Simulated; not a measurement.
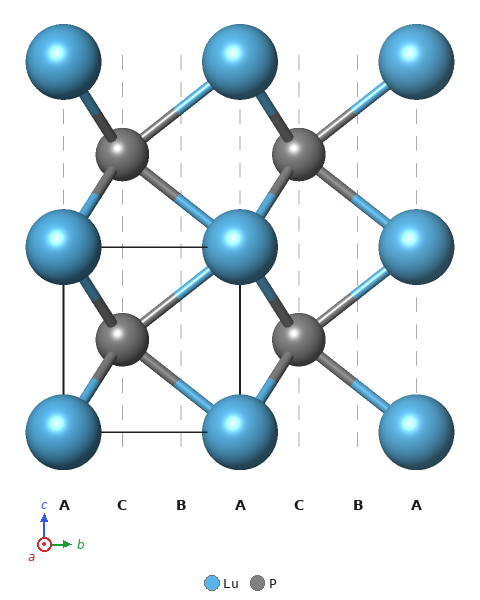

The picture looks along a close-packed row of the hexagonal mesh; c points upwards. The dashed lines mark the three columns A (0, 0), B (1/3, 2/3) and C (2/3, 1/3). The sequence starts with the first layer at or above the cell's origin.

LuP. Coordinates: the geometry relaxed at fixed volume with DFT PBEsol, scalar-relativistic, plane waves, PAW; the starting structure was generated, so it need not be a known form of this composition.

List the layers of one repeat.

Lu(A) – P(C) (two layers in 3.45 Å).

Heights of the layers:

```
layer  atoms (column)  height (Å)  to next (Å)
    1           Lu(A)        0.00         1.72
    2            P(C)        1.72         1.72
```

Cost: the PBEsol fixed-volume relaxation behind this (2 atoms in its input) took 14 s of wall time on 4 threads (processor not recorded). The program was a development build.
